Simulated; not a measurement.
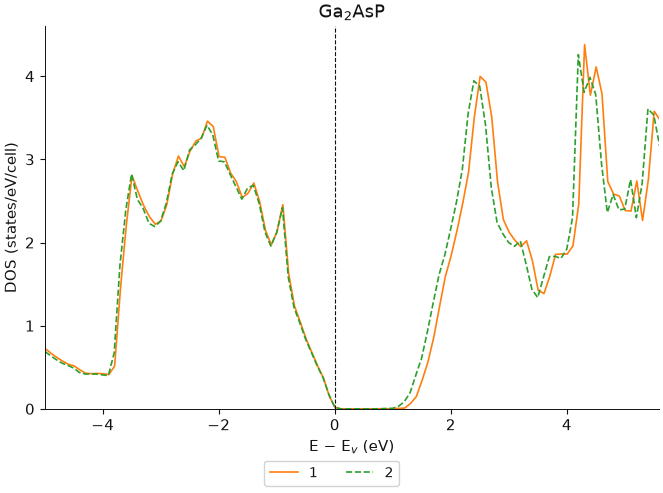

Total densities of states of Ga2AsP, space group P-4m2, 4 atoms in the cell, by two methods on the same cell. Each is counted from its own valence-band top.

> Which curve is which? The methods: PBE, LDA.

1 is PBE; 2 is LDA. PBE gives a gap of 0.81 eV and LDA gives a gap of 0.59 eV.

Settings. PBE: DFT PBE, scalar-relativistic, plane waves, PAW, no spin polarisation, 8×8×6 k mesh, 420 eV cutoff, Gaussian smearing of 0.02 eV. LDA: DFT LDA, scalar-relativistic, plane waves, PAW, no spin polarisation, 8×8×6 k mesh, 420 eV cutoff, Gaussian smearing of 0.02 eV.

The structure is an invented one, so it need not be a known or stable phase.

Of two timed runs behind this (inputs of 4 atoms), the shorter needed 2.2 min of wall time and the longer 3.2 min, on one thread of AMD EPYC 7R43 (Zen 3). The hosts were shared with other jobs. The program was a development build.
